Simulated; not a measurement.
```
CELL_PARAMETERS angstrom
-0.30007 -0.30007 2.49381
-1.40048 1.70055 -1.24690
-2.87931 -2.87931 -0.69732
ATOMIC_POSITIONS crystal
Cu 0.33264 0.66736 0.75000
Cu 0.66527 0.33264 0.25000
```

Space group P6₃/mmc; set up as Cu, beta-Sn type; a generated structure, not necessarily the stable one; computed without spin polarisation.

Theory: DFT, r2SCAN, plane waves (500 eV) with PAW, scalar-relativistic.

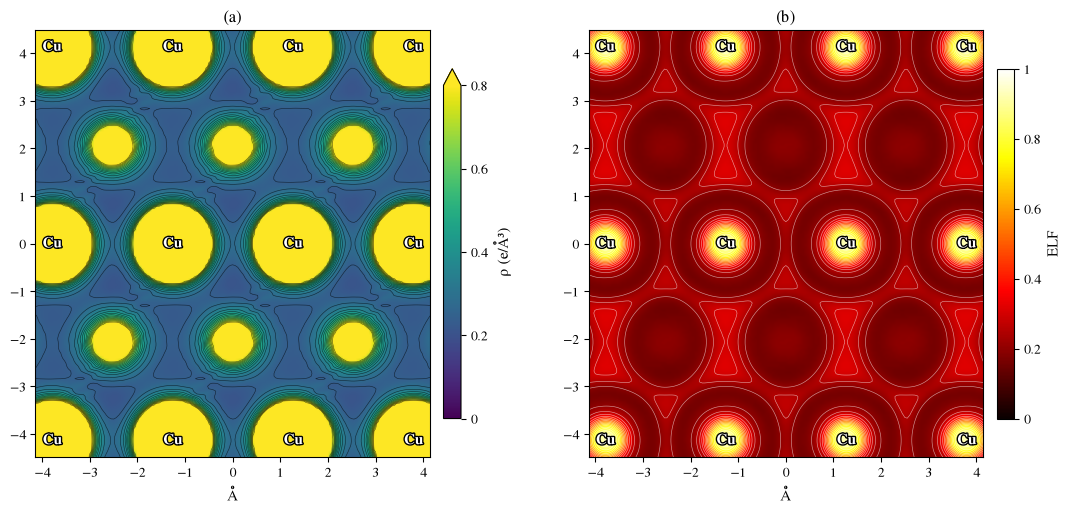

Cu. (a) valence electron density; (b) electron localisation function on the (010) plane of the conventional cell.

The density is the valence pseudo-density of a PAW calculation; it isn't the true density close to the nuclei.

Question: Interpret the plot.

Answer:
- Atoms in the plane: Cu.
- Atoms just off the plane (Cu, 0.7 Å away) can leave unmarked features too.
- Cu–Cu (2.53 Å): ρ is about 0.28 e/Å³ halfway; the ELF is about 0.20 at the midpoint; no localised pair shows between them.
- Between the atoms the lowest density in this plane is 0.21 e/Å³.
- The features right at Cu lie inside the PAW spheres, where the map follows smoothed inner orbitals and isn't to be read closely.

Question: Does the calculation make it a metal, or give it a gap?

Answer: It has no gap at the Fermi level in this calculation.

The run behind this (2 atoms in its input) needed 3.5 min (wall time) on one thread of Intel Xeon Platinum 8259CL (Skylake/Cascade Lake). Command: `dft run input.yaml --threads 1 --pin off --max-ram 3584MiB --backend cpu --events-out ev --progress --plain --runs-dir out`. The host was shared, so the time is rough. The program was a development build.
